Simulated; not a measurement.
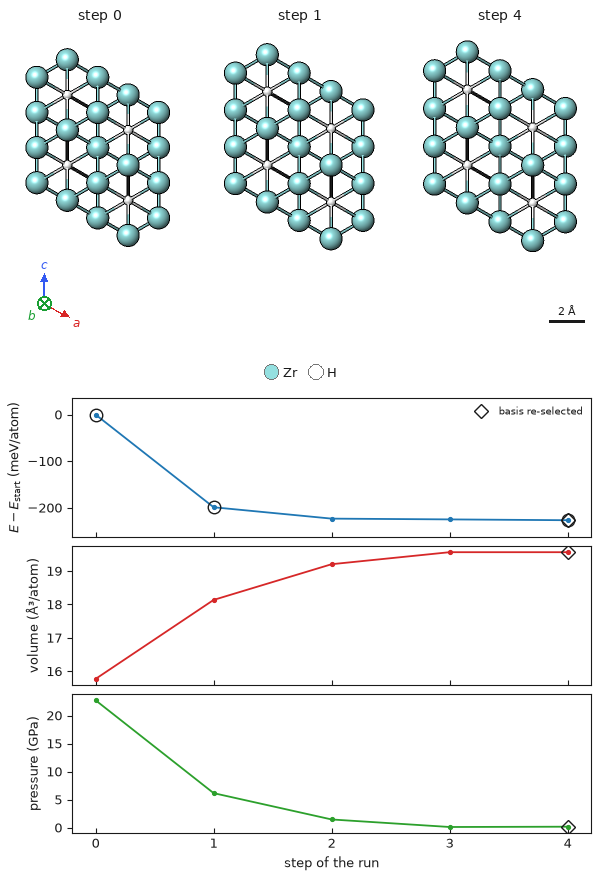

Frames of a relaxation of crystalline Zr$_{3}$H (a generated structure, set up in Im-3m) (coarse preliminary run), marked on the history of the run. Style: ball-and-stick. Shown: the cell of the calculation, along the b axis.

All numbers below come from DFT PBE, scalar-relativistic, plane waves, PAW. Set-up: plane-wave cutoff 420 eV; k-point mesh 6 × 6 × 6; occupations gaussian; smearing width 0.1 eV; no spin polarisation; cell and atoms relaxed; force threshold 0.04 eV/Å; at most 70 steps.

Describe the path.

The energy falls by 227 meV per atom in 3 accepted moves (4 points after the start). All forces vanish by symmetry, so only the cell relaxes. The pressure goes from 22.71 to 0.17 GPa. At 1 point the geometry stayed and the basis and grid were re-selected for the new cell (energy shift of 1.8 meV per atom at most each time). No atom moves by more than 0.005 Å relative to the cell. The volume changes by +24.0 %, with a = b = c 4.344 → 4.667 Å (+7.4 %). Near-neighbour distances that change, for instance: Zr–Zr 2.508 → 2.695 Å, H–Zr 2.508 → 2.695 Å. The space group stays Im-3m (No. 229). Energy changes below include the shifts from bases selected anew. From step 0 to 1: volume +15.0 %, energy −199 meV per atom. From step 1 to 4: volume +7.9 %, energy −27.8 meV per atom.

Time and hardware: the PBE cell relaxation behind this (4 atoms in its input) needed 14 s (wall time) on one thread of Intel Xeon at 2.5 GHz (Skylake/Cascade Lake), with a peak memory of 0.38 GiB. Command: `dft run input.yaml --threads 1 --pin off --max-ram 2560MiB --backend cpu --events-out ev --progress --plain --runs-dir out`. The host was shared, so the time is rough. The program was a development build.
